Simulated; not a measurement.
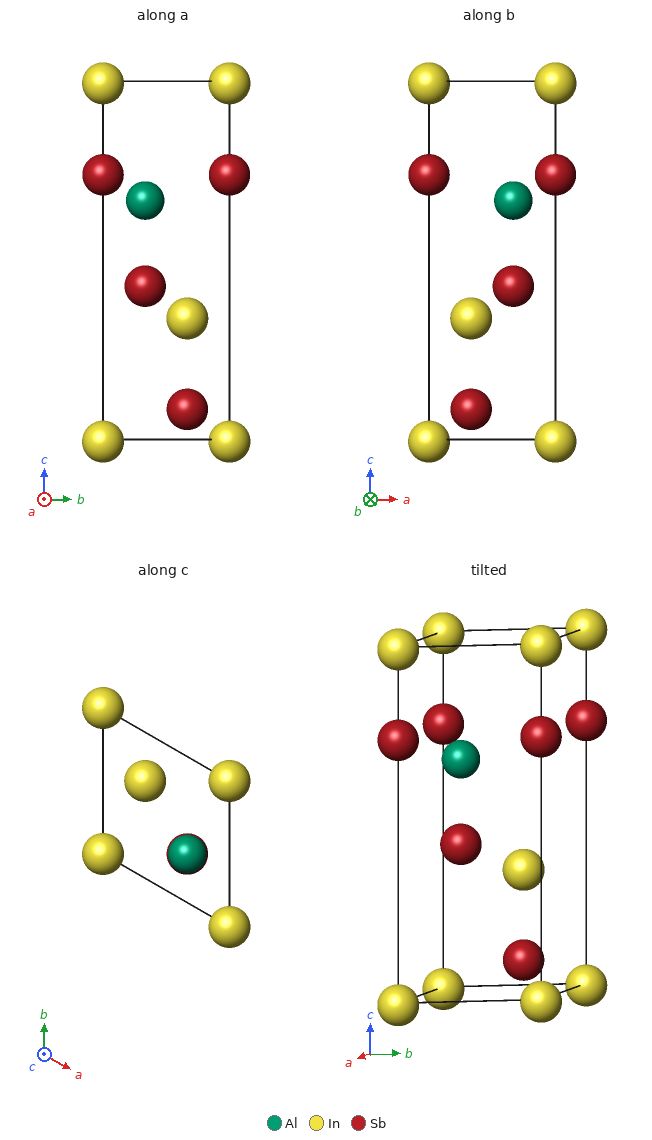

The crystal in a spheres-only representation, seen along the a axis, along the b axis, along the c axis and slightly off an axis. The outline marks the conventional unit cell.

Lattice parameters: a = 4.5917 Å, b = 4.5917 Å, c = 11.2654 Å, α = 90.000°, β = 90.000°, γ = 120.000°.

Question: Record the structure as a CIF with its space group and independent sites, with free fractional coordinates to two decimals.

Answer:
```cif
data_structure
_symmetry_space_group_name_H-M 'P 3 m 1'
_symmetry_Int_Tables_number 156
_cell_length_a 4.5917
_cell_length_b 4.5917
_cell_length_c 11.2654
_cell_angle_alpha 90.000
_cell_angle_beta 90.000
_cell_angle_gamma 120.000
_cell_volume 205.69
loop_
_atom_site_label
_atom_site_type_symbol
_atom_site_symmetry_multiplicity
_atom_site_Wyckoff_symbol
_atom_site_fract_x
_atom_site_fract_y
_atom_site_fract_z
_atom_site_occupancy
Al1 Al 1 c 0.6667 0.3333 0.67 1
In1 In 1 a 0.00 0.00 0.99 1
In2 In 1 b 0.3333 0.6667 0.34 1
Sb1 Sb 1 a 0.00 0.00 0.74 1
Sb2 Sb 1 c 0.6667 0.3333 0.43 1
Sb3 Sb 1 b 0.3333 0.6667 0.08 1
```

Provenance: a structure type filled with these elements by a generator (whether the compound takes this form wasn't checked). Earlier steps of the study, as a rule a relaxation of our own, may have changed the cell and positions, so they can lie some per cent off the listed ones. It went into a calculation with the program.

Time and hardware: the PBE single point behind this (12 atoms in its input) took 58 s (wall time) on one thread of Arm Neoverse V2, with a peak memory of 0.9 GiB. The command was `dft run input.yaml --threads 1 --pin off --max-ram 2560MiB --backend cpu --events-out ev --progress --plain --runs-dir out`. The host was shared with other jobs. The program was a development build.
